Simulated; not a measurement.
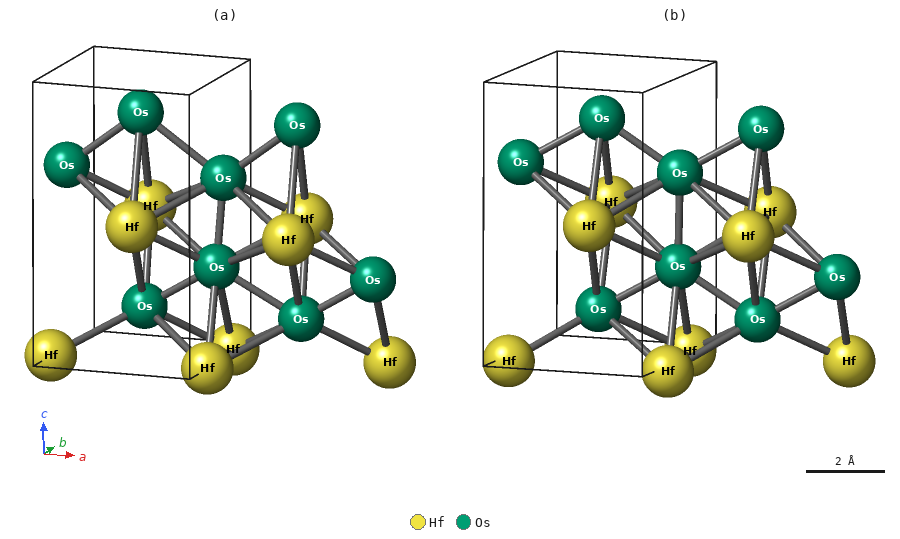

The structure of crystalline HfOs (a generated structure, set up in P1) (coarse preliminary run) before (left) and after (right) a relaxation, at one scale.

A ball-and-stick model of the cell of the calculation, repeated 2 × 1 × 1 with one cell outlined, seen slightly off an axis.

These are results of DFT PBE, scalar-relativistic, plane waves, PAW, not measurements. Set-up: plane-wave cutoff 420 eV; k-point mesh 6 × 4 × 4; occupations gaussian; smearing width 0.2 eV; no spin polarisation; cell and atoms relaxed; force threshold 0.025 eV/Å; at most 60 steps.

Summarise the run.

The run was cut off at its time limit before it had confirmed the relaxation, so the last structure need not be the relaxed one. The energy falls by 206 meV per atom in 2 geometry steps. Largest force component: 4.2 eV/Å at the start, 0.2 eV/Å at the end. The pressure goes from 7.26 to −0.01 GPa. A Hf atom moves most relative to the cell: 0.24 Å along [−1 2 1]. By element the largest moves are Hf 0.24 Å, Os 0.18 Å. The drawn cell changes as follows: a 4.159 → 4.177 Å (+0.4 %), b 6.318 → 6.432 Å (+1.8 %), c 7.392 → 7.410 Å (+0.2 %), α 90.3° → 92.5°, β 92.5° → 91.6°, γ 90.2° → 84.6°; the volume changes by +2.0 %. Among the contacts that change: Hf–Hf 2.980 → 3.330 Å, Hf–Os 2.569 → 2.861 Å, Os–Os 2.719 → 2.451 Å, Hf–Os 3.179 → 2.922 Å. The space group stays P1 (No. 1). The run took 7.6 min on 1 thread of Arm Neoverse V2 (shared host), peak memory 0.92 GiB.
